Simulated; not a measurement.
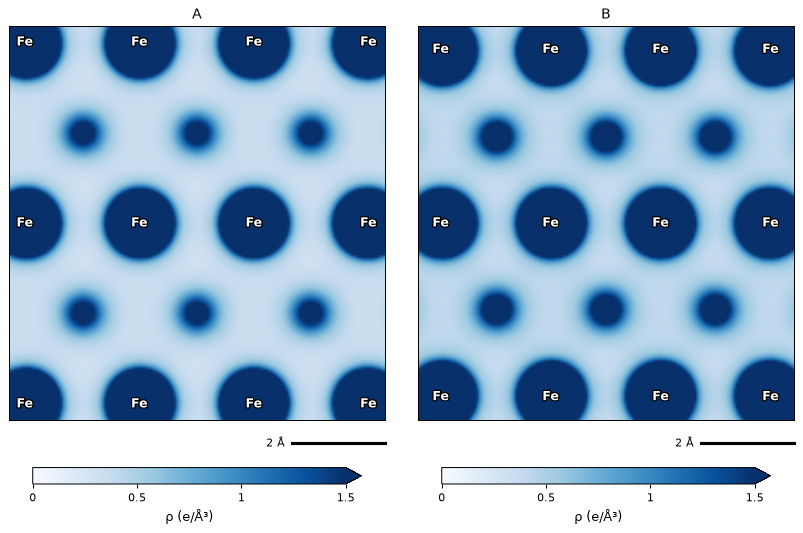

Fe. The valence electron density of two cells that differ in size, on the (010) plane of each (indices in the axes of the calculation cell), at one length scale and on one colour scale; one has 9.0 and the other 10.2 Å³ an atom.

Level of theory: DFT, PBEsol, plane waves (420 eV) with PAW, scalar-relativistic.

In a PAW calculation such maps are meaningful between the atoms, not at the nuclei.

The larger cell:

```cif
data_structure
_symmetry_space_group_name_H-M 'P 1'
_symmetry_Int_Tables_number 1
_cell_length_a 2.4620
_cell_length_b 2.4620
_cell_length_c 3.8894
_cell_angle_alpha 90.000
_cell_angle_beta 90.000
_cell_angle_gamma 120.000
_cell_volume 20.42
loop_
_atom_site_label
_atom_site_type_symbol
_atom_site_fract_x
_atom_site_fract_y
_atom_site_fract_z
_atom_site_occupancy
Fe1 Fe 0.33333 0.66667 0.25000 1
Fe2 Fe 0.66667 0.33333 0.75000 1
```

The smaller cell: a = 2.363 Å, b = 2.363 Å, c = 3.734 Å, α = 90.00°, β = 90.00°, γ = 120.00°.

### Which is the denser cell? Describe the effect of the change.

Panel B is the smaller cell, by 12 % in volume. From the larger cell to the smaller, one Fe–Fe contact goes from 2.46 to 2.36 Å, and the density at its midpoint from 0.38 to 0.46 e/Å³; the pressure goes from −12 to 33 GPa.

Run times: of two timed runs behind this (PBEsol equation of state; inputs of 2 atoms), the shorter took 26 s of wall time and the longer 29 s, on 2 threads of Arm Neoverse V1. The hosts were shared with other jobs. The program was a development build.
